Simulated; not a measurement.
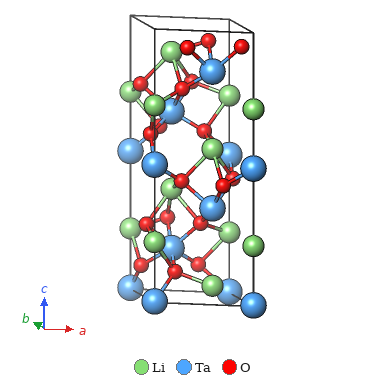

System: LiTaO₃, space group R3c (No. 161) (cell built by us, not taken from a database). The picture shows the conventional cell.

The given structure:
```
CELL_PARAMETERS angstrom
2.56983 1.48369 4.59076
-2.56983 1.48369 4.59076
0.00000 -2.96738 4.59076
ATOMIC_POSITIONS crystal
Li 0.77912 0.77912 0.77912
Li 0.27912 0.27912 0.27912
Ta 0.49597 0.49597 0.49597
Ta 0.99597 0.99597 0.99597
O 0.61386 0.22174 0.86132
O 0.86132 0.61386 0.22174
O 0.11386 0.36132 0.72174
O 0.22174 0.86132 0.61386
O 0.72174 0.11386 0.36132
O 0.36132 0.72174 0.11386
```

Method: perturbation theory at the zone centre of a relaxed insulator, optical modes (intensities summed over a level), dielectric tensors and Born charges, a negative frequency is imaginary, spin-unpolarised plane waves. Level: PBEsol.

periodic directions 3; potentials PAW; wave cutoff 420 eV; k mesh 6×6×6.

Describe the result: the infrared spectrum of the zone-centre phonons.

The strongest infrared line is at 576.3 cm⁻¹, followed by 204.3 (61 % of it), 582.4 (60 % of it) and 138.0 (46 % of it).

```
frequency (cm⁻¹)  degeneracy  infrared ((debye/Å)²/amu)
           138.0           2                       44.8
           175.5           1                          0
           192.5           2                      0.141
           204.3           1                         59
           245.8           2                       29.6
           256.2           1                      0.188
           279.5           1                          0
           309.4           2                       24.8
           357.2           2                         38
           358.8           1                       1.18
           370.3           2                      0.774
           380.2           1                          0
           440.7           1                          0
           447.6           2                        1.9
           576.3           2                       96.7
           582.4           1                       57.7
           660.7           2                      0.423
           903.2           1                          0
```

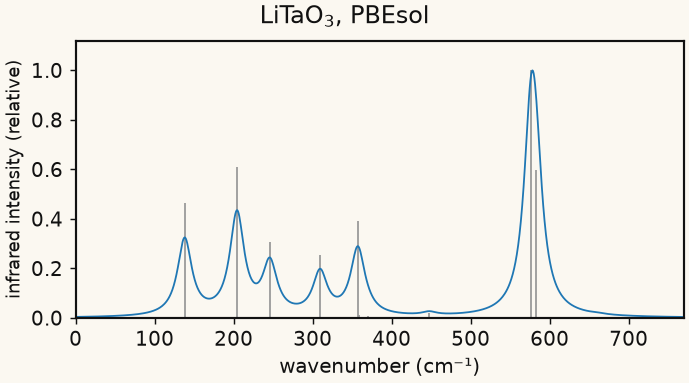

Lines are broadened by Lorentzians of 22 cm⁻¹ full width; the spectrum is scaled to its strongest line. These are zero-field (TO) frequencies; inactive modes don't show.

Run time: the PBEsol phonon run behind this took 2.8 min (wall time) on 4 threads of AMD EPYC 7R43 (Zen 3), with a peak memory of 2.3 GiB. Launch command: `dft run input.yaml --threads 4 --pin off --max-ram 7372MiB --backend cpu --events-out ev --progress --plain --runs-dir out`. The host was shared, so the time is rough. The program was a development build.
